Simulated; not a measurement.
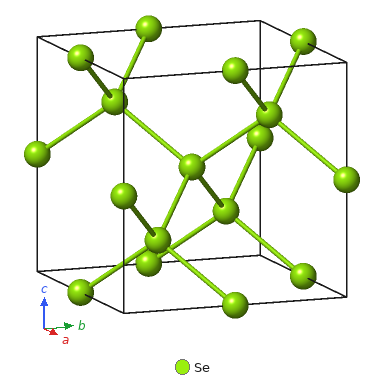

System: Se, space group Fd-3m (No. 227). The picture shows the conventional cell.

The given structure:
```xyz
2
Lattice="0.0000 3.1451 3.1451 3.1451 0.0000 3.1451 3.1451 3.1451 0.0000" Properties=species:S:1:pos:R:3 pbc="T T T"
Se    0.7863    0.7863    0.7863
Se    5.5038    5.5038    5.5038
```

One of the inputs:
```
crystal:
  lattice:
    - [0.0, 3.1025475624, 3.1025475624]
    - [3.1025475624, 0.0, 3.1025475624]
    - [3.1025475624, 3.1025475624, 0.0]
  atoms:
    - { symbol: Se, position: [0.125, 0.125, 0.125] }
    - { symbol: Se, position: [0.875, 0.875, 0.875] }
hamiltonian:
  xc: r2scan
  pseudopotentials:
    kind: paw
    paw:
      Se: "pseudopotentials/Se.paw"
basis:
  ecutwfc: 500
  fft_grid_basis: typed
kpoints:
  mp_grid: { grid: [10, 10, 10], shift: [0, 0, 0] }
magnetization:
  spin_polarized: false
scf:
  occupations: { method: fermi_dirac, width: 0.1 }
  lower_state_search: "off"
output:
  stress: true
```

Command:
```bash
dft run input.yaml --threads 1 --pin off --max-ram 3584MiB --backend cpu --events-out ev --progress --plain --runs-dir out
```

Method: plane-wave DFT, scalar-relativistic PAW made under PBE with cores redone for the functional, no dispersion; the given relaxed cell is scaled uniformly, energy at zero smearing counts from the unscaled cell, pressure at the given Fermi-Dirac smearing is positive in compression. Level: r2SCAN, no spin polarisation.

```csv
setting,value
wave cutoff,500 eV
smearing width,0.1 eV
k mesh,10×10×10
```

V(given) is 31.11 Å³/atom.

Describe the result: the energy change per atom and pressure against V/V(given). The V/V(given) takes the values 0.88, 0.92, 0.96, 1.00, 1.04, 1.08, 1.12.

A third-order Birch–Murnaghan fit gives V0 = 31.07 Å³/atom, B0 = 42.1 GPa and B′ = 4.2. The energy change per atom is 71.59 meV at V/V(given) 0.88 and 49.42 meV at 1.12; the lowest computed point is at V/V(given) 1.00 (0.00 meV). The pressure falls from 6.92 GPa at V/V(given) 0.88 to −3.78 GPa at 1.12, and changes sign near 1.00.

| V/V(given) | energy change per atom (meV) | pressure (GPa) |
| --- | --- | --- |
| 0.88 | 71.59 | 6.92 |
| 0.92 | 29.15 | 4.12 |
| 0.96 | 6.54 | 1.83 |
| 1.00 | 0.00 | −0.03 |
| 1.04 | 6.51 | −1.54 |
| 1.08 | 23.64 | −2.78 |
| 1.12 | 49.42 | −3.78 |

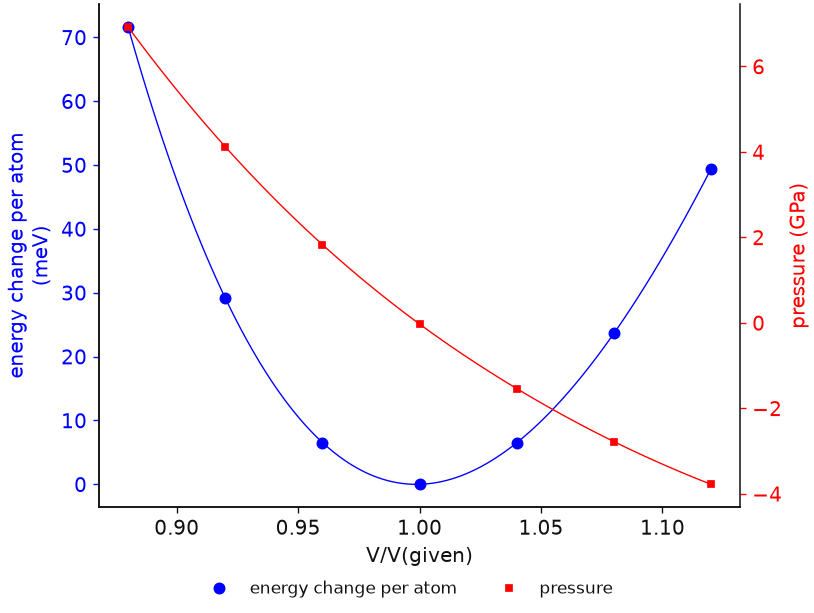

Time and hardware: 7 timed runs behind this (r2SCAN equation of state; inputs of 2 atoms) needed 7.8 to 14 s of wall time each (median 12 s), on one thread of Intel Xeon Platinum 8259CL (Skylake/Cascade Lake). The hosts were shared, so the times are rough. The program was a development build.
